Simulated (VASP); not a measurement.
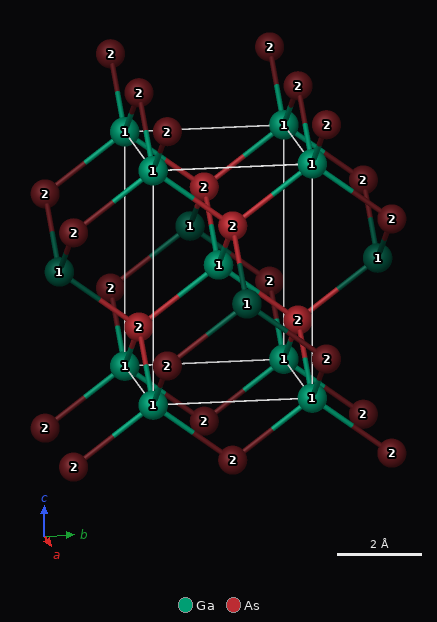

Fig. 1: The structure as given in the input (ball-and-stick view of the cell 2 times as large as that of the calculation, set on its symmetry axes, seen slightly off an axis; neighbours outside the cell are drawn fainter; atoms are numbered from 1 in the order of the input).

**Single-point calculation of GaAs**

System: GaAs (I-4m2, 2 atoms in the cell).
Method: DFT, plane waves, PAW, settings varied from a PBE run (VASP 6.6.1).

The structure was built on a prototype by a generator. Some settings of this run were made unusual or wrong on purpose. The geometry comes from this level: r2SCAN (a point of a series of strains).

INCAR
```
ENCUT = 520.000000
SIGMA = 0.020000
EDIFF = 1.00e-07
GGA = PE
PREC = Accurate
IBRION = -1
ISIF = 2
ISMEAR = -1
NSW = 0
LASPH = .TRUE.
LCHARG = .FALSE.
LWAVE = .FALSE.
LREAL = .FALSE.
NELM = 94
NBANDS = 9
```

KPOINTS
```
KPOINTS created by Atomic Simulation Environment
0
Gamma
8 8 8
0 0 0
```

POSCAR
```
Ga As
 1.0000000000000000
     0.0000000000000000    2.7480925425999998    2.9045266156000000
     2.7480925425999998    0.0000000000000000    2.9045266156000000
     2.7480925425999998    2.7480925425999998    0.0000000000000000
 Ga  As
   1   1
Cartesian
  0.0000000000000000  0.0000000000000000  0.0000000000000000
  1.3740462712999997  1.3740462712999997  1.4522633077999998
```

Launch command:
```bash
mpirun -np 1 vasp_std
```

OSZICAR
```
N       E                     dE             d eps       ncg     rms          rms(c)
DAV:   1     0.806830153340E+02    0.80683E+02   -0.97118E+03  1062   0.281E+03
DAV:   2     0.318723106140E+01   -0.77496E+02   -0.77496E+02  1091   0.337E+02
DAV:   3    -0.764012653935E+01   -0.10827E+02   -0.10827E+02  1405   0.909E+01
DAV:   4    -0.828125718236E+01   -0.64113E+00   -0.64113E+00  1151   0.155E+01
DAV:   5    -0.835044443374E+01   -0.69187E-01   -0.69187E-01  1495   0.374E+00    0.300E+00
DAV:   6    -0.820858739434E+01    0.14186E+00   -0.46004E-01  1618   0.147E+01    0.179E+00
DAV:   7    -0.818864132606E+01    0.19946E-01   -0.14012E-01  1153   0.341E+00    0.578E-01
DAV:   8    -0.819004497106E+01   -0.14036E-02   -0.19142E-02  1116   0.235E+00    0.112E-01
DAV:   9    -0.819080647517E+01   -0.76150E-03   -0.53130E-03  1241   0.701E-01    0.583E-02
DAV:  10    -0.819106262217E+01   -0.25615E-03   -0.22883E-03  1315   0.158E-01    0.304E-02
DAV:  11    -0.819124621009E+01   -0.18359E-03   -0.13774E-03  1084   0.808E-02    0.469E-03
DAV:  12    -0.819132137283E+01   -0.75163E-04   -0.74660E-04  1321   0.193E-02    0.194E-03
DAV:  13    -0.819136423844E+01   -0.42866E-04   -0.42420E-04  1005   0.745E-03    0.383E-04
DAV:  14    -0.819138823409E+01   -0.23996E-04   -0.23972E-04   550   0.430E-03    0.238E-04
DAV:  15    -0.819140169168E+01   -0.13458E-04   -0.13468E-04   550   0.212E-03    0.951E-05
DAV:  16    -0.819140924235E+01   -0.75507E-05   -0.75484E-05   542   0.168E-03    0.545E-05
DAV:  17    -0.819141346701E+01   -0.42247E-05   -0.42224E-05   542   0.108E-03    0.499E-05
DAV:  18    -0.819141582891E+01   -0.23619E-05   -0.23605E-05   534   0.771E-04    0.416E-05
DAV:  19    -0.819141714881E+01   -0.13199E-05   -0.13189E-05   534   0.539E-04    0.137E-05
DAV:  20    -0.819141788616E+01   -0.73735E-06   -0.73689E-06   534   0.533E-04    0.104E-05
DAV:  21    -0.819141829758E+01   -0.41141E-06   -0.41168E-06   534   0.310E-04    0.533E-06
DAV:  22    -0.819141852768E+01   -0.23010E-06   -0.23003E-06   534   0.271E-04    0.306E-06
DAV:  23    -0.819141865621E+01   -0.12853E-06   -0.12854E-06   534   0.182E-04    0.877E-06
DAV:  24    -0.819141872805E+01   -0.71837E-07   -0.71837E-07   534   0.161E-04
   1 F= -.81914187E+01 E0= -.81914187E+01  d E =-.314907E-10
```

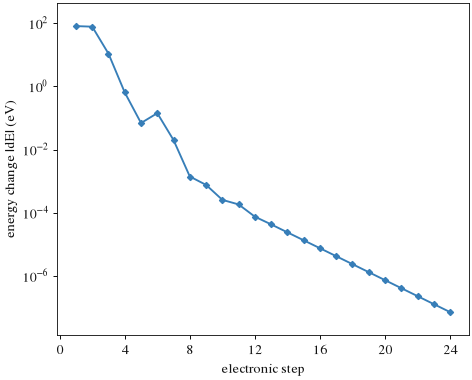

Fig. 2: Convergence of the self-consistent field: energy change |dE| against the electronic step. It takes 24 electronic steps. The density is held fixed in the first few steps, and dE rises again when its update begins.

Parts of OUTCAR
```
k-points           NKPTS =     59   k-points in BZ     NKDIM =     59   number of bands    NBANDS=      9

   NELECT =      18.0000    total number of electrons

   dimension x,y,z NGX =    30 NGY =   30 NGZ =   30
   dimension x,y,z NGXF=    60 NGYF=   60 NGZF=   60

  energy-cutoff  :      520.00
  volume of cell :       43.87
      direct lattice vectors                 reciprocal lattice vectors
     0.000000000  2.748092543  2.904526616    -0.181944382  0.181944382  0.172145091
     2.748092543  0.000000000  2.904526616     0.181944382 -0.181944382  0.172145091
     2.748092543  2.748092543  0.000000000     0.181944382  0.181944382 -0.172145091

 k-points in reciprocal lattice and weights: KPOINTS created by Atomic Simulation Env
   0.00000000  0.00000000  0.00000000       0.002
   0.12500000  0.00000000  0.00000000       0.016
   0.25000000  0.00000000  0.00000000       0.016
   0.37500000  0.00000000  0.00000000       0.016
   0.50000000  0.00000000  0.00000000       0.008
   0.12500000  0.12500000  0.00000000       0.004
   0.25000000  0.12500000  0.00000000       0.016
   0.37500000  0.12500000  0.00000000       0.016
   0.50000000  0.12500000  0.00000000       0.016
  -0.37500000  0.12500000  0.00000000       0.016
  -0.25000000  0.12500000  0.00000000       0.016
  -0.12500000  0.12500000  0.00000000       0.008
   0.25000000  0.25000000  0.00000000       0.004
   0.37500000  0.25000000  0.00000000       0.016
   0.50000000  0.25000000  0.00000000       0.016
  -0.37500000  0.25000000  0.00000000       0.016
  -0.25000000  0.25000000  0.00000000       0.008
   0.37500000  0.37500000  0.00000000       0.004
   0.50000000  0.37500000  0.00000000       0.016
  -0.37500000  0.37500000  0.00000000       0.008
   0.50000000  0.50000000  0.00000000       0.002
   0.12500000  0.00000000  0.12500000       0.008
   0.25000000  0.00000000  0.12500000       0.031
   0.37500000 -0.00000000  0.12500000       0.031
   0.50000000  0.00000000  0.12500000       0.031
  -0.37500000  0.00000000  0.12500000       0.031
  -0.25000000  0.00000000  0.12500000       0.031
  -0.12500000  0.00000000  0.12500000       0.016
   0.37500000  0.25000000  0.12500000       0.016
   0.50000000  0.25000000  0.12500000       0.031
  -0.37500000  0.25000000  0.12500000       0.031
  -0.25000000  0.25000000  0.12500000       0.031
  -0.12500000  0.25000000  0.12500000       0.016
   0.50000000  0.37500000  0.12500000       0.016
  -0.37500000  0.37500000  0.12500000       0.031
  -0.25000000  0.37500000  0.12500000       0.016
  -0.37500000  0.50000000  0.12500000       0.008
   0.25000000  0.00000000  0.25000000       0.008
   0.37500000  0.00000000  0.25000000       0.031
   0.50000000  0.00000000  0.25000000       0.031
  -0.37500000  0.00000000  0.25000000       0.031
  -0.25000000  0.00000000  0.25000000       0.016
   0.37500000  0.12500000  0.25000000       0.016
   0.50000000  0.12500000  0.25000000       0.031
  -0.37500000  0.12500000  0.25000000       0.016
  -0.37500000  0.37500000  0.25000000       0.016
  -0.25000000  0.37500000  0.25000000       0.031
  -0.12500000  0.37500000  0.25000000       0.016
  -0.25000000  0.50000000  0.25000000       0.008
   0.37500000  0.00000000  0.37500000       0.008
   0.50000000  0.00000000  0.37500000       0.031
  -0.37500000  0.00000000  0.37500000       0.016
   0.50000000  0.12500000  0.37500000       0.016
  -0.37500000  0.12500000  0.37500000       0.031
  -0.25000000  0.12500000  0.37500000       0.016
  -0.12500000  0.50000000  0.37500000       0.008
   0.50000000  0.00000000  0.50000000       0.004
  -0.37500000  0.12500000  0.50000000       0.008
  -0.25000000  0.25000000  0.50000000       0.004

 E-fermi :   4.6994

 k-point     1 :       0.0000    0.0000    0.0000
  band No.  band energies     occupation
      1     -10.6622      2.00000
      2     -10.6475      2.00000
      3     -10.6475      2.00000
      4     -10.5705      2.00000
      5     -10.5638      2.00000
      6      -8.7203      2.00000
      7       3.9767      2.00000
      8       4.3317      2.00000
      9       4.3317      2.00000

 k-point     2 :       0.1250    0.0000    0.0000
  band No.  band energies     occupation
      1     -10.6700      2.00000
      2     -10.6513      2.00000
      3     -10.6438      2.00000
      4     -10.5711      2.00000
      5     -10.5633      2.00000
      6      -8.5294      2.00000
      7       2.2526      2.00000
      8       3.8328      2.00000
      9       4.1088      2.00000

 k-point     3 :       0.2500    0.0000    0.0000
  band No.  band energies     occupation
      1     -10.7015      2.00000
      2     -10.6446      2.00000
      3     -10.6356      2.00000
      4     -10.5716      2.00000
      5     -10.5613      2.00000
      6      -7.9962      2.00000
      7       0.0167      2.00000
      8       3.3230      2.00000
      9       3.6970      2.00000

 k-point     4 :       0.3750    0.0000    0.0000
  band No.  band energies     occupation
      1     -10.7304      2.00000
      2     -10.6380      2.00000
      3     -10.6291      2.00000
      4     -10.5704      2.00000
      5     -10.5575      2.00000
      6      -7.2772      2.00000
      7      -1.7945      2.00000
      8       2.9311      2.00000
      9       3.3844      2.00000

 k-point     5 :       0.5000    0.0000    0.0000
  band No.  band energies     occupation
      1     -10.7416      2.00000
      2     -10.6358      2.00000
      3     -10.6270      2.00000
      4     -10.5693      2.00000
      5     -10.5553      2.00000
      6      -6.8616      2.00000
      7      -2.5835      2.00000
      8       2.7898      2.00000
      9       3.2733      2.00000

 [... the levels of 53 k-points are left out ...]

 k-point    59 :      -0.2500    0.2500    0.5000
  band No.  band energies     occupation
      1     -10.7613      2.00000
      2     -10.6199      2.00000
      3     -10.6051      2.00000
      4     -10.5855      2.00000
      5     -10.5557      2.00000
      6      -5.9591      2.00000
      7      -2.4570      2.00000
      8       0.5382      2.00000
      9       0.7451      2.00000

  Total        1.9258565      1.9258565      0.9247653      0.0000000      0.0000000     -0.0000000
  in kB       70.3341811     70.3341811     33.7733430      0.0000000      0.0000000     -0.0000000
  external PRESSURE =      58.1472351 kB  Pullay stress =       0.0000000 kB

 POSITION                                       TOTAL-FORCE (eV/Angst)
 -----------------------------------------------------------------------------------
      0.00000      0.00000      0.00000        -0.000000     -0.000000     -0.000000
      1.37405      1.37405      1.45226         0.000000      0.000000      0.000000
 -----------------------------------------------------------------------------------
    total drift:                                0.000001      0.000001      0.000001

  FREE ENERGIE OF THE ION-ELECTRON SYSTEM (eV)
  ---------------------------------------------------
  free  energy   TOTEN  =        -8.1914187280 eV

  energy  without entropy=       -8.1914187280  energy(sigma->0) =       -8.19141873
```

What the run reported

| quantity | value |
| --- | --- |
| outcome | converged |
| space group (tolerance 0.01 Å) | I-4m2 (119) |
| electrons treated | 18 |
| free energy | −8.1914 eV |
| Fermi energy | 4.699 eV |
| pressure | 5.81 GPa |
| largest force (length of the vector) | under 0.001 eV/Å |
| hardware | 1 CPU thread, shared host |
| wall time | 37 s |
| peak memory | 0.19 GiB |

Remarks

Some settings of this run were drawn to be unusual or wrong (NELM = 94; NBANDS changed). It hardly changed the energy here: the run converged to that of the sound run within 1 meV per atom.

Hardware for the timed run behind this: one MPI rank of Intel Xeon Platinum 8488C. The machine was shared with other jobs.
